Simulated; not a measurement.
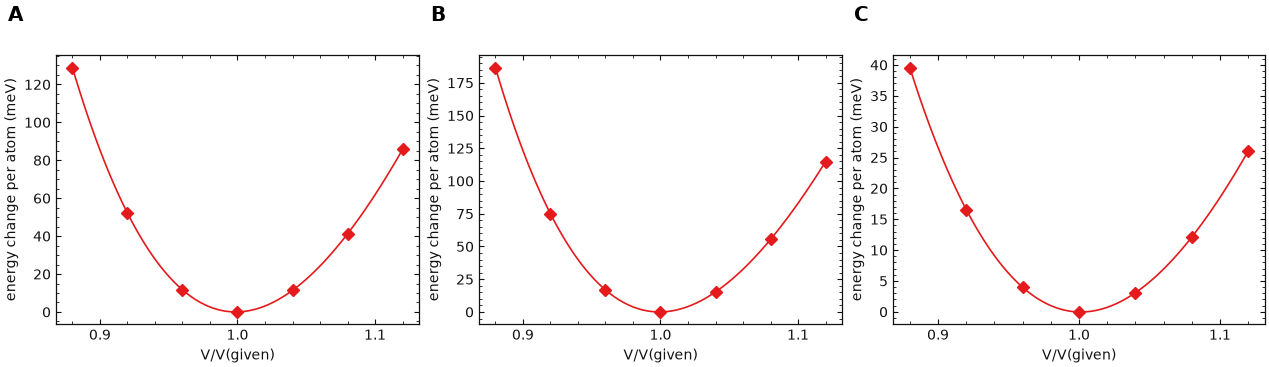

Each panel shows the energy change per atom against V/V(given) for one of these solids: Co, Fd-3m (No. 227), 13.7 Å³/atom; Pd, P6_3/mmc (No. 194), 14.2 Å³/atom; Yb, Fm-3m (No. 225), 29.6 Å³/atom.

Computed with an electronic-structure code: plane-wave DFT, scalar-relativistic PAW made under PBE with cores redone for the functional, no dispersion; the given relaxed cell is scaled uniformly, energy at zero smearing counts from the unscaled cell, pressure at the given Fermi-Dirac smearing is positive in compression. Level: LDA, spin-polarised. The state reached is without moments.

> Match the panels to the solids.

A is Co (energy change per atom from 0 meV to 129 meV, V0 13.72 Å³/atom, B0 168 GPa); B is Pd (energy change per atom from 0 meV to 187 meV, V0 14.17 Å³/atom, B0 226 GPa); C is Yb (energy change per atom from 0.00 meV to 39.57 meV, V0 29.66 Å³/atom, B0 23.9 GPa).

For Co, limits of the calculation: search for a lower magnetic state is off.

For Pd, limits of the calculation: search for a lower magnetic state is off.

Time and hardware: 21 timed runs behind this took 4 to 26 s of wall time each (median 14 s), on 2 to 4 threads of Arm Neoverse V1 (where recorded). Some hosts were shared, and the program was a development build.
